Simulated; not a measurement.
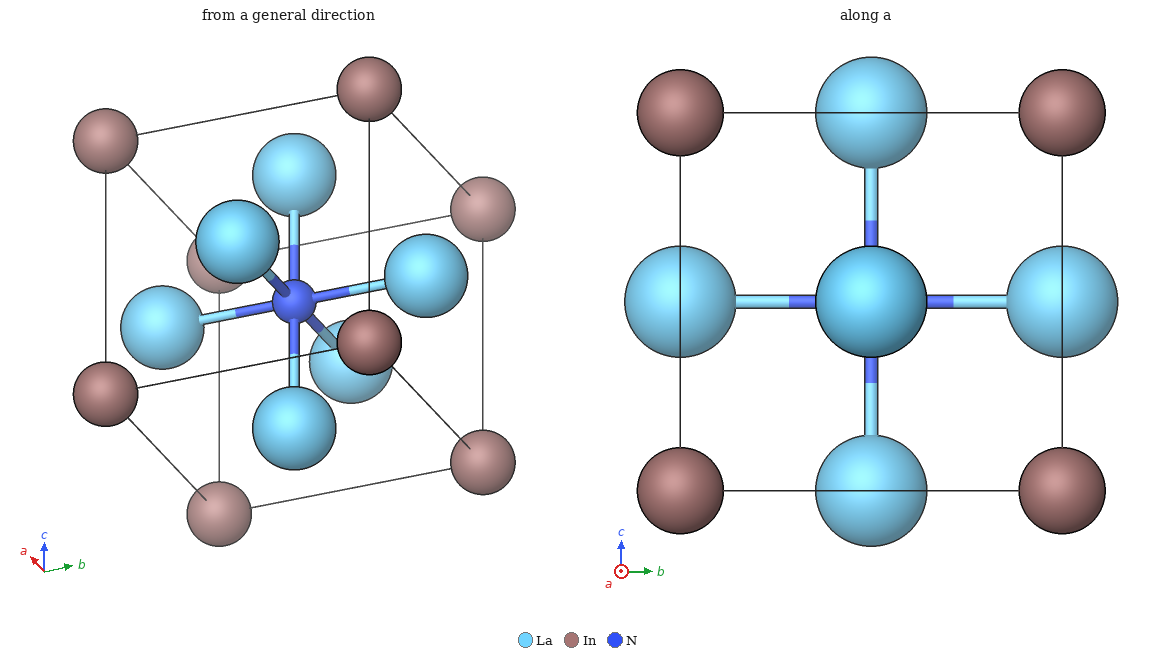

Shown here is a ball-and-stick view of the crystal, taken from a general direction and along the a axis. The box is the unit cell; atoms on or close to its faces, edges and corners are drawn wherever they repeat.

Unit-cell dimensions: a = 5.14 Å, b = 5.14 Å, c = 5.09 Å, α = 90.00°, β = 90.00°, γ = 90.00°.

Bonds shown: La–N up to 3.24 Å (cut-off distances).

Question: Which compound is drawn?

Answer: La3InN. The cell holds 3 La, 1 In, 1 N, counting shared atoms by their share.

Question: What is N bonded to?

Answer: Each N has six La in an octahedral arrangement at about 2.5 Å.

Question: What pseudo-symmetry does the cell have?

Answer: Strictly the space group is P4/mmm (No. 123, within 0.01 Å). It is a distorted form of a primitive cubic structure, space group Pm-3m (No. 221) within 0.25 Å: cubic antiperovskite.

Its origin is a structure type known for this compound. The cell was then strained or its atoms displaced on purpose. It was the input of a calculation with the program.

The PBE single point behind this (5 atoms in its input) took 3.5 s on 4 threads of Intel Xeon Platinum 8259CL (Skylake/Cascade Lake), with a peak memory of 0.61 GiB. The host was shared, so the time is rough. The program was a development build.
